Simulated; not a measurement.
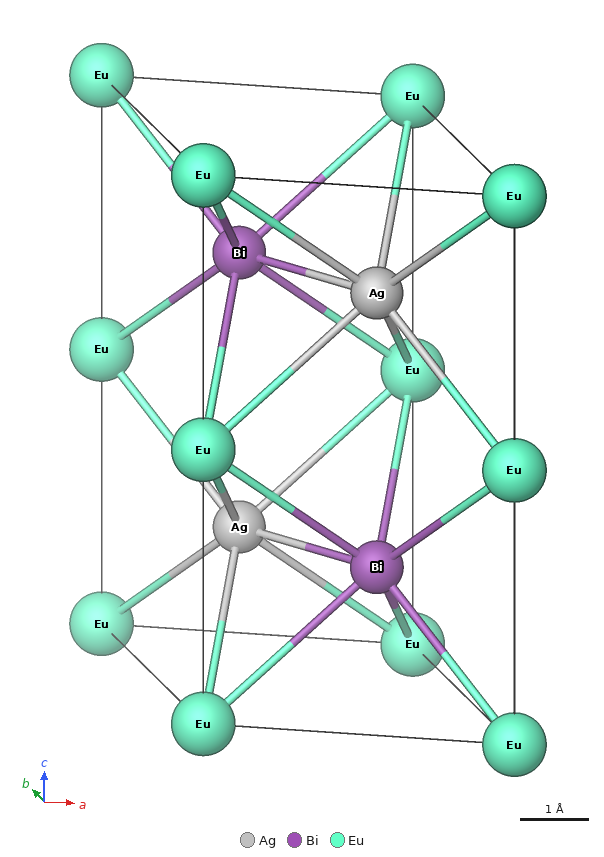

View slightly off an axis, drawn as a ball-and-stick model. The lines enclose the conventional unit cell; boundary atoms appear with their images. Cell: a = 4.67 Å, b = 4.67 Å, c = 8.56 Å, α = 90.00°, β = 90.00°, γ = 120.00°.

Shown is a generated cell, made by putting these elements into a known structure type (the compound may or may not exist in this form), as it stood before any relaxation. It was run through an electronic-structure code as a DFT input.

Q: What can be read from this drawing?

A: Composition: EuAgBi. It belongs to space group P6_3/mmc (No. 194) and has a primitive hexagonal lattice. This arrangement goes by the name ZrBeSi type. Counting shared atoms by their share gives 2 Eu, 2 Ag, 2 Bi, or 6 atoms. Each Ag is bonded to six Eu and three Bi (about 3.4 Å to Eu, 2.7 Å to Bi). The neighbours of Bi are six Eu and three Ag (about 3.4 Å to Eu, 2.7 Å to Ag). Eu bonds to six Ag and six Bi (about 3.4 Å to Ag, 3.4 Å to Bi). The bonds build a three-dimensional framework.

Setup: DFT, PAW plane waves, PBE; E_cut = 420 eV, k-points about 0.37 Å⁻¹ apart, Gaussian smearing of 0.12 eV, collinear spins.

Q: Which atoms carry magnetic moments in this run, and how do they order?

A: The state reached is ferromagnetic. Sizes: Eu 6.9 μB; net moment 14.1 μB in the run's cell of 6 atoms.

Q: Does it come out as a metal, or with a gap?

A: No gap: in this calculation bands cross the Fermi level.

Q: State the Bader charges by element.

A: Eu +1.26 e; Ag -0.50 e; Bi -0.76 e.

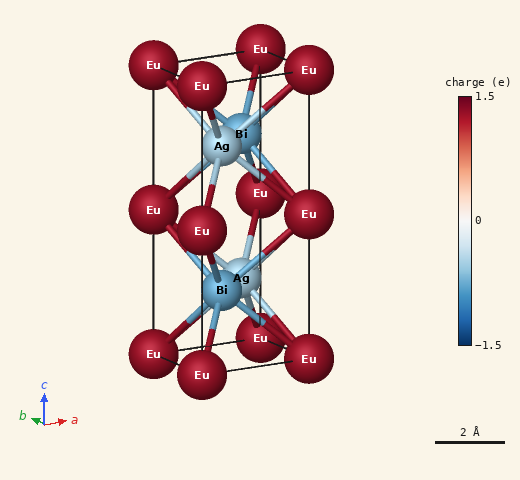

The atoms coloured by those charges. The run's cell of 6 atoms is drawn, so axes and origin can differ from the first picture.

Q: Is this an equilibrium geometry for the method given?

A: No. All forces vanish to within 0.01 eV/Å. The pressure is 6.0 GPa, so the cell would expand. The stress isn't hydrostatic: its largest component is 8.7 GPa in size.

Cost: the run behind this (6 atoms in its input) took 2.1 min of wall time on one thread (processor not recorded). The program was a development build.
